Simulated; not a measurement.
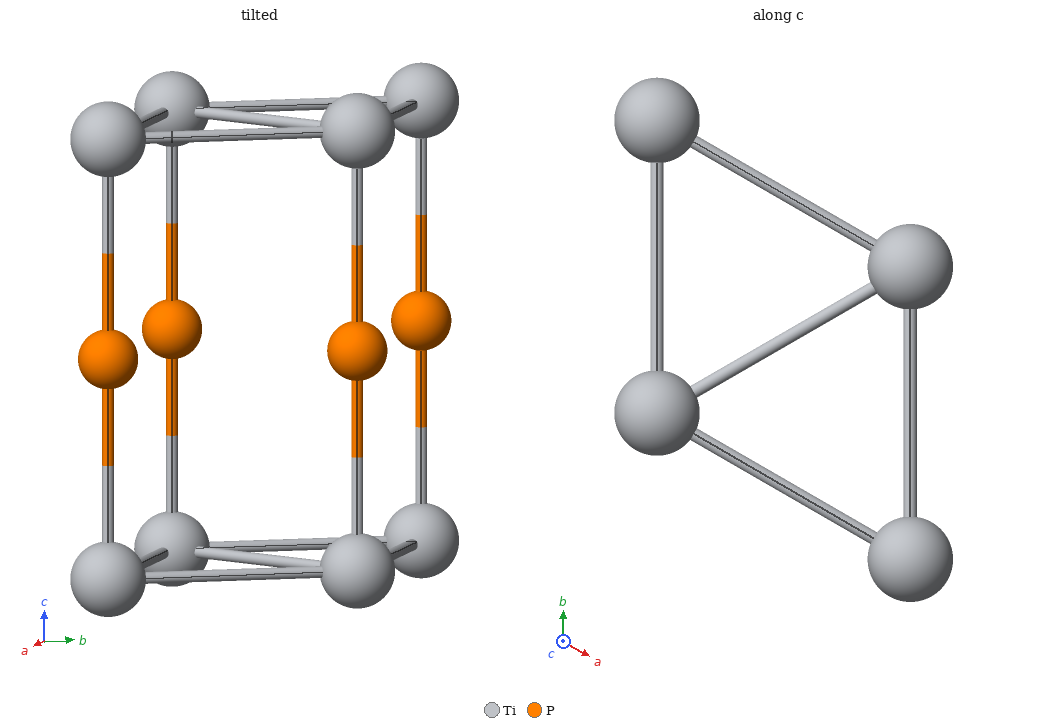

This ball-and-stick model is shown slightly off an axis and along the c axis. The conventional unit cell is outlined; an atom on or near a face, edge or corner is repeated at each equivalent position. Cell: a = 2.85 Å, b = 2.85 Å, c = 4.88 Å, α = 90.00°, β = 90.00°, γ = 120.00°.

The cell started as a random cell made by a generator, so it need not be a real form of the compound. Earlier steps of the study may have refined or changed the cell and positions. A calculation with the program used it as input.

**Describe the arrangement of the atoms.**

Its composition is TiP. Its lattice is primitive hexagonal, its space group P6/mmm (No. 191). The cell comprises 1 formula unit: 1 Ti, 1 P. Ti is linked to six Ti and two P (about 2.8 Å to Ti, 2.4 Å to P). P is coordinated by two Ti in a linear arrangement at about 2.4 Å. The bonds build a three-dimensional framework.

Setup: DFT PBE, scalar-relativistic, plane waves, PAW; a basis cut at 420 eV, the zone sampled with 24×24×12 points, Gaussian smearing of 0.1 eV, no spin polarisation.

**Is it conducting or gapped at this level?**

No gap: in this calculation bands cross the Fermi level.

**What are the atomic charges by Bader's partition?**

Ti +0.60 e; P -0.60 e.

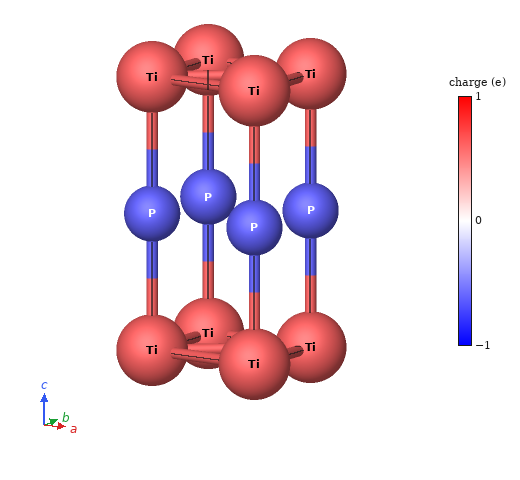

The atoms coloured by those charges. The run's cell of 2 atoms is drawn.

**Is the structure in equilibrium?**

Yes. All forces vanish to within 0.01 eV/Å. The pressure is 0.0 GPa, close to zero.

The PBE single point behind this (2 atoms in its input) took 29 s (wall time) on one thread of Arm Neoverse V2, with a peak memory of 0.49 GiB. Launch command: `dft run input.yaml --threads 1 --pin off --max-ram 2560MiB --backend cpu --events-out ev --progress --plain --runs-dir out`. The host was shared with other jobs. The program was a development build.
